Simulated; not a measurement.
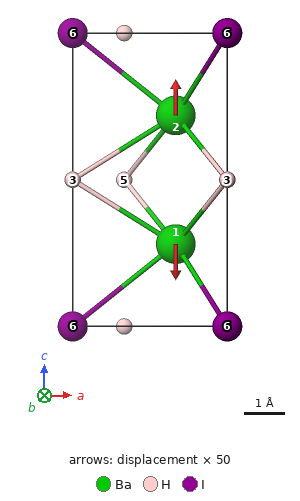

This is a relaxation of crystalline Ba₂H₃I (built on the Eu2Si3Au-187 type type). The starting structure is drawn; red arrows show the displacements (the part carried along by the change of the cell is left out), magnified 50 times.

The picture is a ball-and-stick view of the cell of the calculation, seen along the b axis.

The calculation used DFT, r2SCAN+rVV10, plane waves, PAW. Set-up: plane-wave cutoff 500 eV; k-point mesh 6 × 6 × 4; occupations fermi dirac; smearing width 0.03 eV; no spin polarisation; cell and atoms relaxed; force threshold 0.01 eV/Å; at most 120 steps.

What did the optimiser do to the structure, and how much energy did it gain?

Over 2 accepted moves (4 points after the start) the energy falls by 5.8 meV per atom. Largest force component: 0.006 eV/Å at the start, 0.0049 eV/Å at the end. Pressure: 1.57 GPa at the start and −0.03 GPa at the end. The line search rejected the trial step at point 2 of the run, counted from 0. The SCF was repeated once at an unchanged geometry on a basis and grid sized afresh for the cell, which shifted the energy by 0.1 meV per atom at most. The largest moves relative to the cell, 0.018 Å, are those of Ba atoms. H and I stay in place. Cell: a = b 4.539 → 4.641 Å (+2.2 %), c 7.459 → 7.502 Å (+0.6 %). Volume +5.1 %. Among the contacts that change: Ba–H 3.090 → 3.154 Å, Ba–Ba 3.273 → 3.329 Å, Ba–I 3.354 → 3.396 Å. The space group stays P-6m2 (No. 187).

Timing: the r2SCAN+rVV10 relaxation behind this (6 atoms in its input) needed 48 s on 2 threads of Arm Neoverse V2, with a peak memory of 0.83 GiB. The command was `dft run input.yaml --threads 2 --pin off --max-ram 2211MiB --backend cpu --events-out ev --progress --plain --runs-dir out`. The host was shared, so the time is rough. The program was a development build.
